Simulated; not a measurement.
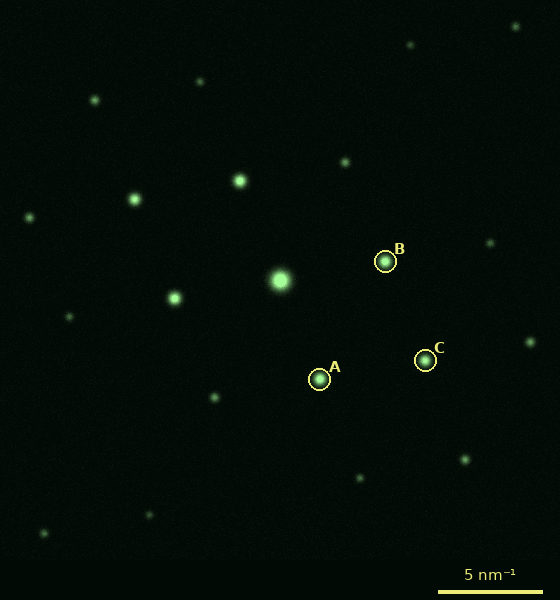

Simulated selected-area electron diffraction pattern (300 kV, kinematic approximation, thin crystal, B = 0.5 Å² for all atoms). The zone axis points towards the electron source and the pattern is seen from the source side.

Cr, space group P6_3/mmc (No. 194), a = 2.50 Å, c = 8.81 Å (hexagonal axes). Structure: coordinates from a relaxation with DFT PBE, scalar-relativistic, plane waves, PAW; the starting structure was generated, so it need not be a known form of this composition.

Spot A is indexed 0 -1 2 and spot B 1 -1 -2.

Q: Give hkl for C.

A: C = A + B = 1 -2 0 (d = 1.249 Å).

Q: Which zone axis is this?

A: The cross product of A and B is parallel to [421]; every spot obeys hu + kv + lw = 0.

Q: What are the spacings of A and B and the angle between them?

A: d(A) = 1.941 Å, d(B) = 1.941 Å, and the angle is 77.9°.

Time and hardware: the PBE cell relaxation behind this (4 atoms in its input) needed 38 s on one thread (processor not recorded). The program was a development build.
